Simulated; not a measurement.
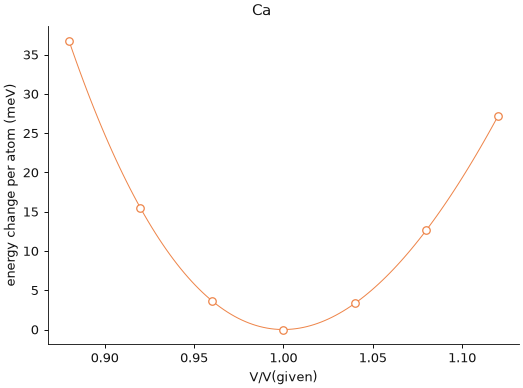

Plotted: energy change per atom against V/V(given) for Ca, space group Im-3m (No. 229).

Structure:
```xyz
1
Lattice="-2.1922 2.1922 2.1922 2.1922 -2.1922 2.1922 2.1922 2.1922 -2.1922" Properties=species:S:1:pos:R:3 pbc="T T T"
Ca    0.0000    0.0000    0.0000
```

Calculation: plane-wave DFT, scalar-relativistic PAW made under PBE with cores redone for the functional, no dispersion; the given relaxed cell is scaled uniformly, energy at zero smearing counts from the unscaled cell, pressure at the given Fermi-Dirac smearing is positive in compression. Level: PBE, no spin polarisation.

- wave cutoff: 420 eV
- smearing width: 0.1 eV
- k mesh: 17×17×17

V(given) is 42.14 Å³/atom.

From this curve and the settings, what does the calculation give for the pressure at the same points?

The pressure falls from 2.63 GPa at V/V(given) 0.88 to −1.60 GPa at 1.12, and changes sign near 1.00.

| V/V(given) | pressure (GPa) |
| --- | --- |
| 0.88 | 2.63 |
| 0.92 | 1.61 |
| 0.96 | 0.75 |
| 1.00 | 0.01 |
| 1.04 | −0.62 |
| 1.08 | −1.15 |
| 1.12 | −1.60 |

Timing: 7 timed runs behind this (PBE equation of state) needed 4.8 to 6 s of wall time each (median 5.5 s), on one thread (processor not recorded). The program was a development build.
